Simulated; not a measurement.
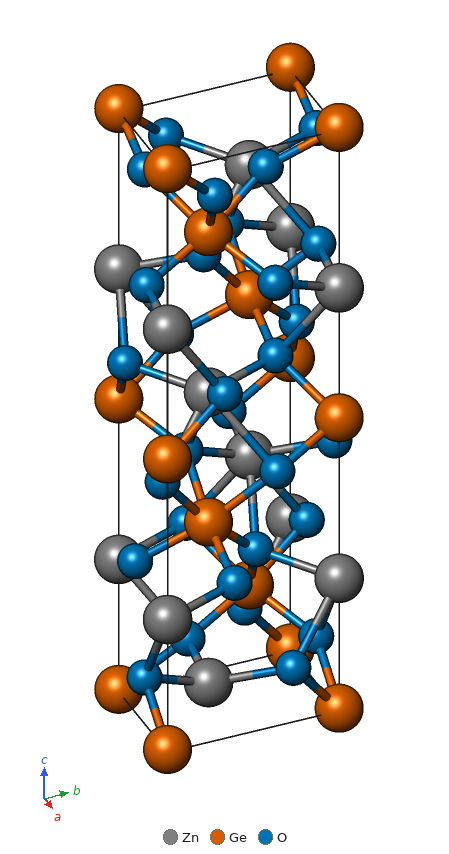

Ball-and-stick drawing of the structure, looking slightly off an axis. The lines enclose the conventional unit cell; boundary atoms appear with their images.

ZnGeO3, space group R3c (No. 161), a = 5.02 Å, b = 5.02 Å, c = 13.05 Å, α = 90.00°, β = 90.00°, γ = 120.00°.

Setup: unnamed code, DFT, PBE, plane waves, PAW; a cutoff energy of 420 eV, k-points about 0.25 Å⁻¹ apart, Fermi-Dirac smearing of 0.02 eV, no spin polarisation.

How large a gap does the method give, if there is one?

Answer. A semiconductor at this level, with a gap of 1.83 eV, direct.

What is the computed pressure?

Answer. The computed pressure is 9.7 GPa (compressed: it would expand).

It goes back to a structure type filled with these elements by a generator (whether the compound takes this form wasn't checked). Earlier steps of the study may have refined or changed the cell and positions. The program was used for an electronic-structure calculation on it.

At this level of theory the cell isn't at rest (compressed, at 10 GPa), so its distances can differ from those at equilibrium, the more so the softer the solid.

Cost: the PBE band structure behind this (10 atoms in its input) took 13 s (wall time) on 2 threads of AMD EPYC 7R13 (Zen 3), with a peak memory of 0.69 GiB. Command: `dft run input.yaml --threads 2 --pin off --max-ram 20275MiB --backend cpu --events-out ev --progress --plain --runs-dir out`. The host was shared with other jobs. The program was a development build.
